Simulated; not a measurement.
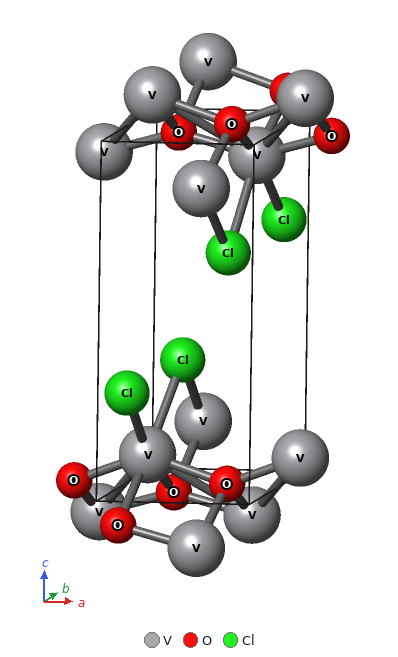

We look at a ball-and-stick model of the crystal slightly off an axis. Lines trace the edges of the simulation cell. The bonded neighbours beyond the faces are included.

```yaml
crystal:
  lattice:
    - [3.56250, -0.03707, 0.12503]
    - [-0.03320, 3.27326, 0.05978]
    - [0.27905, 0.14900, 7.88332]
  atoms:
    - { symbol: V, position: [0.23114, 0.27475, 0.10609] }
    - { symbol: V, position: [0.75075, 0.74335, 0.89968] }
    - { symbol: O, position: [0.23981, 0.73808, 0.95864] }
    - { symbol: O, position: [0.76623, 0.24190, 0.03284] }
    - { symbol: Cl, position: [0.28158, 0.74924, 0.32605] }
    - { symbol: Cl, position: [0.74399, 0.26737, 0.67235] }
```

Results below were computed with DFT, PAW plane waves, r2SCAN, spin-orbit; the settings were a basis cut at 500 eV, 5×6×3 k-mesh, Fermi-Dirac smearing of 0.1 eV, spinor wavefunctions. The state is ferromagnetic. The pressure of the cell is 16 GPa.

**What are the atomic charges by Bader's partition?**

V +1.82 to +1.87 e; Cl -0.62 e; O -1.23 e.

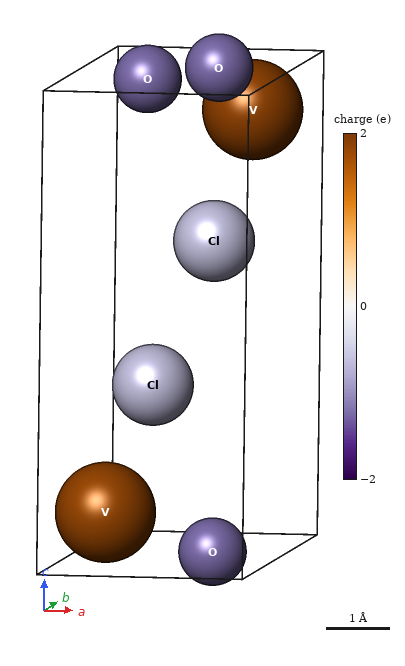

The atoms coloured by those charges.

The geometry is that of a generated cell, made by substituting some atoms of a known structure, with the atoms shaken, without relaxation. The program was used for an electronic-structure calculation on it.

At this level of theory the cell isn't at rest (compressed, at 16 GPa and force components up to 4.2 eV/Å), so its distances can differ from those at equilibrium, the more so the softer the solid, and its magnetic state may change on relaxation.

The run behind this (6 atoms in its input) needed 3.1 min of wall time on 2 threads (processor not recorded). The program was a development build.
